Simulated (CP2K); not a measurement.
Geometry relaxation, with input and output: BN (part 1 of 4)

- system: BN (4 atoms in the cell)
- method: DFTB (no charge self-consistency), tables shipped with the program (CP2K 2026.2)

The structure was built on a prototype by a generator. The geometry comes from this level: r2SCAN.

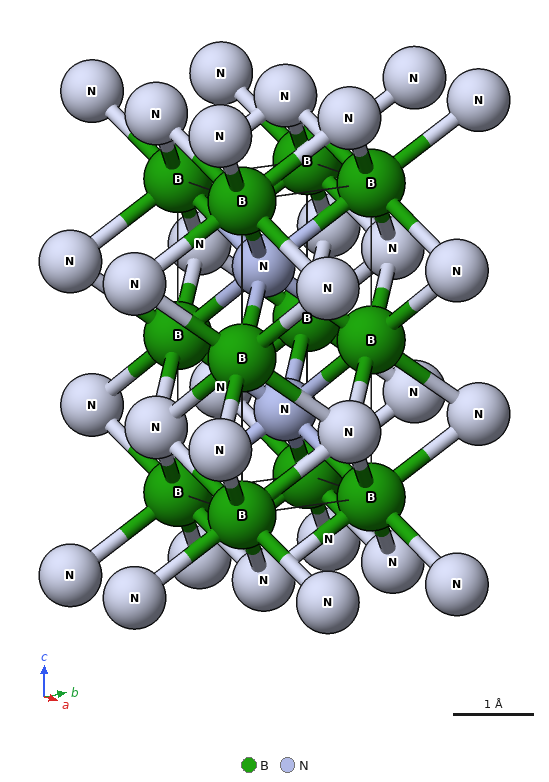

**Figure 1.** The starting structure (ball-and-stick view of the cell of the calculation, seen slightly off an axis; neighbours outside the cell are drawn fainter). Near neighbours in the crystal (not all of them lie inside the picture): B has 6 N at 1.75 Å; N has 6 B at 1.75 Å.

### Input file
```
&GLOBAL
 PROJECT run
 RUN_TYPE CELL_OPT
 PRINT_LEVEL LOW
&END GLOBAL
&MOTION
 &CELL_OPT
  OPTIMIZER BFGS
  KEEP_SPACE_GROUP T
  KEEP_SYMMETRY F
  EXTERNAL_PRESSURE [bar] 0.0
  PRESSURE_TOLERANCE [bar] 300
  MAX_FORCE 3e-4
  MAX_ITER 30
 &END CELL_OPT
 &PRINT
  &CELL
  &END CELL
  &FORCES
  &END FORCES
  &STRESS
  &END STRESS
 &END PRINT
&END MOTION
&FORCE_EVAL
 METHOD QS
 STRESS_TENSOR ANALYTICAL
 &DFT
  &QS
   METHOD DFTB
   &DFTB
    SELF_CONSISTENT F
    &PARAMETER
     PARAM_FILE_PATH DFTB/nonscc
     PARAM_FILE_NAME nonscc_parameter
    &END PARAMETER
   &END DFTB
  &END QS
  &POISSON
   &EWALD
    EWALD_TYPE SPME
    GMAX 25
   &END EWALD
  &END POISSON
  &KPOINTS
   SCHEME MONKHORST-PACK 9 9 5
   SYMMETRY F
   FULL_GRID F
  &END KPOINTS
  &SCF
   ADDED_MOS 10
   EPS_SCF 1e-6
   MAX_SCF 80
   &DIAGONALIZATION
   &END DIAGONALIZATION
   &MIXING
    METHOD DIRECT_P_MIXING
    ALPHA 0.3
   &END MIXING
   &SMEAR
    METHOD FERMI_DIRAC
    ELECTRONIC_TEMPERATURE [K] 232
   &END SMEAR
   &PRINT
    &ITERATION_INFO
    &END ITERATION_INFO
   &END PRINT
  &END SCF
 &END DFT
 &SUBSYS
  &CELL
   A 2.49133535 0.00000000 0.00000000
   B -1.24566768 2.15755970 0.00000000
   C 0.00000000 0.00000000 4.00105918
  &END CELL
  &COORD
   SCALED
   B 0.00000000 -0.00000000 -0.00000000
   B 0.00000000 -0.00000000 0.50000000
   N 0.33333333 0.66666667 0.25000000
   N 0.66666667 0.33333333 0.75000000
  &END COORD
 &END SUBSYS
 &PRINT
  &STRESS_TENSOR
  &END STRESS_TENSOR
  &FORCES
  &END FORCES
 &END PRINT
&END FORCE_EVAL
```

Machine: 2 threads of Intel Xeon @ 2.60GHz (Ice Lake), 24 GiB of memory available, shared host.

Launch command:
```bash
cp2k.psmp -i run.inp
```

### What the program printed
```
pcw_9w

 CP2K| version string:                                       CP2K version 2026.2
 CP2K|            td4 dftd4_v4_2 s_dftd3 mctc-lib tblite sirius libvori libbqb l
 CP2K|            libvdwxc hdf5 trexio greenx
 CP2K| Input file name                                                   run.inp

 GLOBAL| Force Environment number                                              1
 GLOBAL| Cholesky decomposition library                                ScaLAPACK
 GLOBAL| Direct generalized diagonalization requested                          F
 GLOBAL| Matrix multiplication library                                 ScaLAPACK

 GENERATE|  Preliminary Number of Bonds generated:                             0
 GENERATE|  Achieved consistency in connectivity generation.

              #####   #####        # ######  ####### ####### ######
             #     # #     #      #  #     # #          #    #     #
             #     # #           #   #     # #          #    #     #
             #     #  #####     #    #     # #####      #    ######
             #   # #       #   #     #     # #          #    #     #
             #    #  #     #  #      #     # #          #    #     #
              #### #  #####  #       ######  #          #    ######

                                    Version 0.2
                               J. Hutter and T. Heine

 EWALD| Summation is done by:                                               SPME
 EWALD| Alpha parameter [       ANGSTROM^-1]                              0.3500
 EWALD| Real Space Cutoff [          ANGSTROM]                            9.6398
 EWALD| G-space max. Miller index                         25        25        25
 EWALD| Spline interpolation order                                             6

 *** available. The full set of unoccupied MOs will be used. Use           ***
 *** 'ADDED_MOS -1' to always use all available MOs and to get rid of this ***
 *** warning.                                                              ***

 TOTAL NUMBERS AND MAXIMUM NUMBERS

  Total number of            - Atomic kinds:                                   2
                             - Atoms:                                          4
                             - Shell sets:                                     0
                             - Shells:                                         8
                             - Primitive Cartesian functions:                  0
                             - Cartesian basis functions:                     16
                             - Spherical basis functions:                     16

  Maximum angular momentum of the orbital basis functions:                     1

  LRI_AUX Basis:
  Total number of            - Shell sets:                                     0
                             - Shells:                                         8
                             - Primitive Cartesian functions:                  0
                             - Cartesian basis functions:                     16
                             - Spherical basis functions:                     16
                               Maximum angular momentum                        1

  RI_HXC Basis:
  Total number of            - Shell sets:                                     0
                             - Shells:                                         8
                             - Primitive Cartesian functions:                  0
                             - Cartesian basis functions:                     16
                             - Spherical basis functions:                     16
                               Maximum angular momentum                        1

  AUX_FIT ADMM-Basis:
  Total number of            - Shell sets:                                     0
                             - Shells:                                         8
                             - Primitive Cartesian functions:                  0
                             - Cartesian basis functions:                     16
                             - Spherical basis functions:                     16
                               Maximum angular momentum                        1

  Nuclear Basis:
  Total number of            - Quantum atomic kinds:                           0
                             - Quantum atoms:                                  0
                             - Shell sets:                                     0
                             - Shells:                                         8
                             - Primitive Cartesian functions:                  0
                             - Cartesian basis functions:                     16
                             - Spherical basis functions:                     16
                               Maximum angular momentum                        1
                        added MOs                                         8    0
                        --------------------------------------------------------
                        Smear method:                                FERMI_DIRAC
                        Electronic temperature [K]:                        232.0
                        Electronic temperature [a.u.]:                  7.35E-04
                        Accuracy threshold:                             1.00E-10
                        --------------------------------------------------------
                        No outer SCF

 CELL_OPT| Pressure tolerance [bar]:                                       300.0
 CELL_OPT| Keep volume of cell:                                               NO
 CELL_OPT| Keep angles between the cell vectors:                              NO
 CELL_OPT| Keep cell symmetry:                                                NO
 CELL_OPT| Constraint:                                                      NONE

 BFGS| Use rational function optimization for step estimation:                NO
 BFGS| Use model Hessian for initial guess:                                   NO
 BFGS| Restart Hessian:                                                       NO
 BFGS| Trust radius:                                                       0.472

 -------------------------------------------------------------------------------
 ----                   SPACE GROUP SYMMETRY INFORMATION                    ----
 -------------------------------------------------------------------------------
 SPGR| SPACE GROUP NUMBER:                                                   194
 SPGR| INTERNATIONAL SYMBOL:                                            P6_3/mmc
 SPGR| POINT GROUP SYMBOL:                                                 6/mmm
 SPGR| SCHOENFLIES SYMBOL:                                                 D6h^4
 SPGR| NUMBER OF SYMMETRY OPERATIONS:                                         24
 SPGR| NUMBER OF UNIQUE ROTATIONS:                                            24
 SPGR| NUMBER OF REDUCED SYMMETRY OPERATIONS:                                 24
 SPGR| NUMBER OF PARTICLES AND SYMMETRIZED PARTICLES:                  4       4
 SPGR| NUMBER OF ATOMS AND SYMMETRIZED ATOMS:                          4       4
 SPGR| NUMBER OF SHELLS AND SYMMETRIZED SHELLS:                        0       0

 *******************************************************************************
 ***                     STARTING   CELL   OPTIMIZATION                      ***
 ***                                   BFGS                                  ***
 *******************************************************************************

 CELL| Volume [angstrom^3]:                                            21.506512
 CELL| Vector a [angstrom]:       2.491     0.000     0.000   |a| =     2.491335
 CELL| Vector b [angstrom]:      -1.246     2.158     0.000   |b| =     2.491335
 CELL| Vector c [angstrom]:       0.000     0.000     4.001   |c| =     4.001059
 CELL| Angle (b,c), alpha [degree]:                                    90.000000
 CELL| Angle (a,c), beta  [degree]:                                    90.000000
 CELL| Angle (a,b), gamma [degree]:                                   120.000000
 CELL| Numerically orthorhombic:                                              NO
 CELL| Periodicity                                                           XYZ

 Extrapolation method: initial_guess

 Number of electrons:                                                         16
 Number of occupied orbitals:                                                  8
 Number of molecular orbitals:                                                16

 Number of orbital functions:                                                 16
 Number of independent orbital functions:                                     16

 Diagonalization                       Time:      0.29             -6.5556487647
  Core Hamiltonian energy:                                     -7.04081216495686
  Repulsive potential energy:                                   0.48516340030638
  Dispersion energy:                                            0.00000000000000
  Electronic entropic energy:                                  -0.00000000000000
  Fermi energy:                                                -0.14062141019858

  Total energy:                                                -6.55564876465048

 ENERGY| Total FORCE_EVAL ( QS ) energy [hartree]             -6.555648764650479

 FORCES| Atomic forces [hartree/bohr]
 FORCES|   Atom     x               y               z               |f|
 FORCES|      1 -1.56364717E-12  1.15447262E-12  1.79720568E-12   2.64721509E-12
 FORCES|      2 -4.75585112E-12 -3.67979338E-12 -2.94970361E-12   6.69774219E-12
 FORCES|      3  3.35851608E-10 -1.76447011E-10 -1.30408266E-14   3.79380877E-10
 FORCES|      4 -3.29532094E-10  1.78972343E-10  1.16555642E-12   3.74998479E-10
 FORCES| Sum     1.50944723E-17  1.16563116E-17  1.76630722E-17
 FORCES| Total atomic force                                       2.59941688E-17

 STRESS| Analytical stress tensor [bar]
 STRESS|                        x                   y                   z
 STRESS|      x        1.50150991678E+06   4.27887553222E-03  -1.19787094422E-06
 STRESS|      y        4.27887553222E-03   1.50150992098E+06   8.40358713976E-07
 STRESS|      z       -1.19787094422E-06   8.40358713976E-07   1.78807338285E+06
 STRESS| 1/3 Trace                                             1.59703107354E+06
 STRESS| Determinant                                           4.03126872524E+18

 STRESS| Eigenvectors and eigenvalues of the analytical stress tensor [bar]
 STRESS|                        1                   2                   3
 STRESS| Eigenvalues   1.50150991412E+06   1.50150992365E+06   1.78807338285E+06
 STRESS|      x           0.848633693660      0.528980958056     -0.000000000004
 STRESS|      y          -0.528980958056      0.848633693660      0.000000000003
 STRESS|      z           0.000000000005     -0.000000000000      1.000000000000

 SPGR STRESS| Symmetrized stress tensor [GPa]
 SPGR STRESS|                        x                   y                   z
 SPGR STRESS|      x        1.50150992058E+02  -3.47964844011E-07   2.09543401105E-28
 SPGR STRESS|      y       -3.47964844011E-07   1.50150991718E+02   3.86818086863E-27
 SPGR STRESS|      z        2.09543401105E-28   3.86818086863E-27   1.78807338285E+02
 SPGR STRESS| 1/3 Trace                                             1.59703107354E+02
 SPGR STRESS| Determinant                                           4.03126872524E+06

 SPGR STRESS| Eigenvectors and eigenvalues of the symmetrized stress tensor [GPa]
 SPGR STRESS|                        1                   2                   3
 SPGR STRESS| Eigenvalues   1.50150991501E+02   1.50150992276E+02   1.78807338285E+02
 SPGR STRESS|      x           0.529403443531      0.848370198662      0.000000000000
 SPGR STRESS|      y           0.848370198662     -0.529403443531      0.000000000000
 SPGR STRESS|      z          -0.000000000000      0.000000000000      1.000000000000

 OPT| **************************************************************************
 OPT| Step number                                                              0
 OPT| Optimization method                                                   BFGS
 OPT| Total energy [hartree]                                       -6.5556487647
 OPT| Internal pressure [bar]                                 1597031.0735366817
 OPT| Used time [s]                                                        0.497
 OPT| **************************************************************************
 OPT| Estimated peak process memory [MiB]                                    199

 --------------------------
 OPTIMIZATION STEP:      1
 --------------------------

 CELL| Volume [angstrom^3]:                                            23.573691
 CELL| Vector a [angstrom]:       2.575     0.000     0.000   |a| =     2.574590
 CELL| Vector b [angstrom]:      -1.246     2.254     0.000   |b| =     2.575038
 CELL| Vector c [angstrom]:       0.000     0.000     4.063   |c| =     4.062793
 CELL| Angle (b,c), alpha [degree]:                                    90.000000
 CELL| Angle (a,c), beta  [degree]:                                    90.000000
 CELL| Angle (a,b), gamma [degree]:                                   118.930426
 CELL| Numerically orthorhombic:                                              NO
 CELL| Periodicity                                                           XYZ

 Extrapolation method: ASPC

 Number of electrons:                                                         16
 Number of occupied orbitals:                                                  8
 Number of molecular orbitals:                                                16

 Number of orbital functions:                                                 16
 Number of independent orbital functions:                                     16

 Diagonalization                       Time:      0.28             -6.6148442827
  Core Hamiltonian energy:                                     -7.01912101658778
  Repulsive potential energy:                                   0.40427673388871
  Dispersion energy:                                            0.00000000000000
  Electronic entropic energy:                                  -0.00000000000000
  Fermi energy:                                                -0.12009191249714

  Total energy:                                                -6.61484428269907

 ENERGY| Total FORCE_EVAL ( QS ) energy [hartree]             -6.614844282699073

 FORCES| Atomic forces [hartree/bohr]
 FORCES|   Atom     x               y               z               |f|
 FORCES|      1  6.34763916E-14 -1.98253764E-13 -4.30763891E-14   2.12577944E-13
 FORCES|      2 -2.81119787E-12 -1.06551114E-12  1.73528286E-12   3.47121795E-12
 FORCES|      3 -2.05183506E-03  1.23084890E-03  1.07036636E-12   2.39270059E-03
 FORCES|      4  2.05183506E-03 -1.23084890E-03 -2.76258390E-12   2.39270059E-03
 FORCES| Sum    -1.99493200E-17  3.23092247E-17 -1.10772938E-17
 FORCES| Total atomic force                                       3.95546180E-17
```

Cost: the CP2K run behind this (4 atoms in its input) needed 9.8 s of wall time on 2 threads of Intel Xeon at 2.6 GHz (Ice Lake). The machine was shared with other jobs.
